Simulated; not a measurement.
```xyz
4
Lattice="2.7842 2.7842 0.0000 2.7842 -2.7842 0.0000 0.0000 0.0000 -5.5684" Properties=species:S:1:pos:R:3 pbc="T T T"
Hg    2.7842    0.0000   -5.3684
Hg    0.0000    0.0000   -2.5842
S     2.7842    0.0000   -2.7842
S     0.0000    0.0000    0.0000
```

Space group I4mm; started from the rocksalt prototype, which need not be the ambient phase; changed on purpose from its base cell (atom 1 (Hg) moved 0.2 A along z); not relaxed (largest force 0.3 eV/Å).

All numbers below come from DFT PBE, scalar-relativistic, plane waves, PAW.

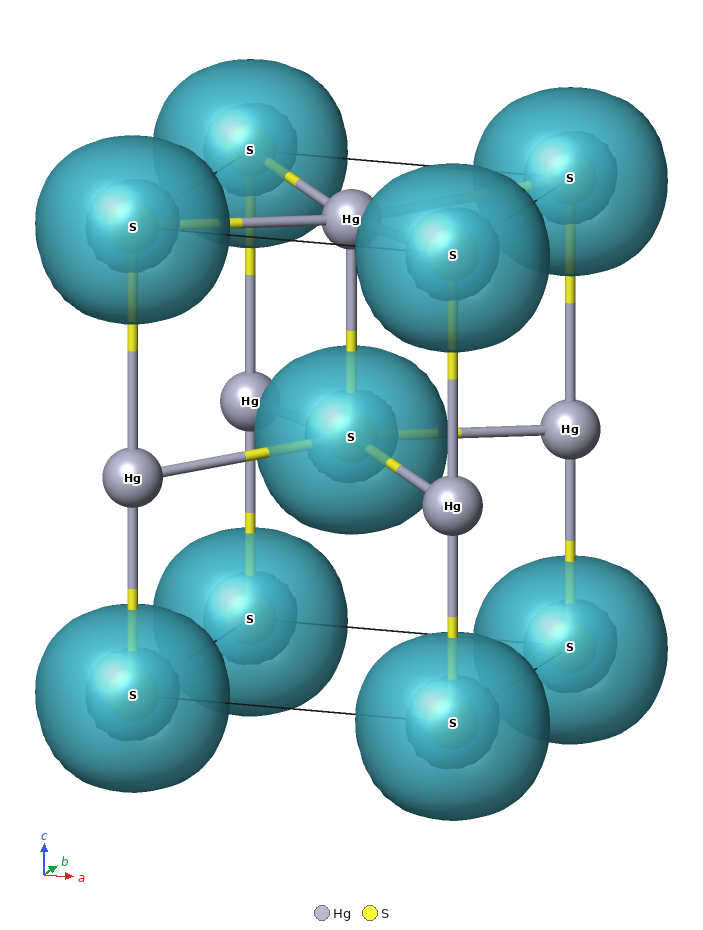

HgS. Isosurface of the electron localisation function at 0.7 (cyan), seen slightly off an axis. Only the valence region is drawn (cores and ρ < 0.01 e/Å³ removed). Sticks mark near contacts.

In a PAW calculation such maps are meaningful between the atoms, not at the nuclei.

What do the ELF domains correspond to?

Answer. The surface consists of two regions wrapped around S (the valence shell of each), counted in one cell of 4 atoms. Regions shared between cells count once.

Values along some short contacts:
Hg–S (2.58 Å): the ELF peaks at about 0.85 in the valence shell of S, 0.8 Å from its nucleus, and drops to about 0.20 between the two atoms. Hg–S (2.79 Å): the ELF peaks at about 0.85 in the valence shell of S, 0.8 Å from its nucleus, and drops to about 0.20 between the two atoms.

Metal or insulator at this level of theory?

Answer. It is metallic or semimetallic at this level of theory: no gap opens.

Time and hardware: the PBE single point behind this (2 atoms in its input) took 3.9 s of wall time on 2 threads of Arm Neoverse V2, with a peak memory of 0.37 GiB. Command: `dft run input.yaml --threads 2 --pin off --max-ram 2662MiB --backend cpu --events-out ev --progress --plain --runs-dir out`. The host was shared with other jobs. The program was a development build.
